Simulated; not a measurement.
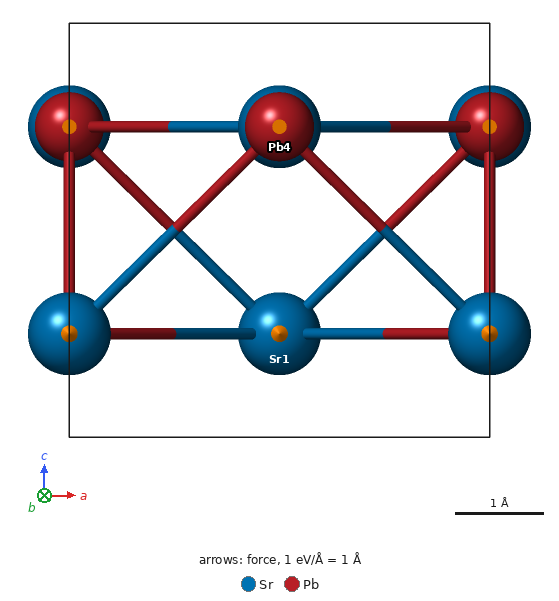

Starting geometry of a crystal of SrPb (a generated structure, set up in Cmcm) (coarse preliminary run) with the computed forces as orange arrows. A ball-and-stick model of the conventional cell (2 times the calculation's cell), seen along the b axis. Lengths and directions refer to the drawn axes.

All numbers below come from DFT PBE, scalar-relativistic, plane waves, PAW. (plane-wave cutoff 420 eV; k-point mesh 4 × 4 × 4; occupations gaussian; smearing width 0.1 eV; no spin polarisation; cell and atoms relaxed; force threshold 0.05 eV/Å; at most 80 steps)

### Is this structure relaxed? If not, where do the atoms go?

It isn't relaxed: the largest force vector, on Pb atoms, is 1.83 eV/Å. The atoms end up moving mostly along the starting forces (cosine between the two patterns 0.89). The largest moves relative to the cell, 0.22 Å, are those of Pb atoms. By element the largest moves are Pb 0.22 Å, Sr 0.13 Å. The volume changes by +5.7 %, with a 4.785 → 5.020 Å (+4.9 %), b 12.644 → 12.489 Å (−1.2 %), c 4.715 → 4.810 Å (+2.0 %). Near-neighbour distances that change, for instance: Pb–Pb 2.860 → 3.158 Å, Pb–Sr 3.676 → 3.540 Å, Pb–Sr 3.567 → 3.690 Å, Pb–Sr 3.512 → 3.538 Å. The space group stays Cmcm (No. 63). Over 2 accepted moves (3 points after the start) the energy falls by 125 meV per atom. The largest force component goes from 1.8 to 0.049 eV/Å. Pressure: 3.19 GPa at the start and 0.03 GPa at the end. At 1 point the geometry stayed and the basis and grid were re-selected for the new cell (energy shift of 0.1 meV per atom at most each time).

Time and hardware: the PBE cell relaxation behind this (4 atoms in its input) needed 12 s of wall time on 2 threads of Arm Neoverse V2, with a peak memory of 0.45 GiB. The command was `dft run input.yaml --threads 2 --pin off --max-ram 5632MiB --backend cpu --events-out ev --progress --plain --runs-dir out`. The host was shared, and the program was a development build.
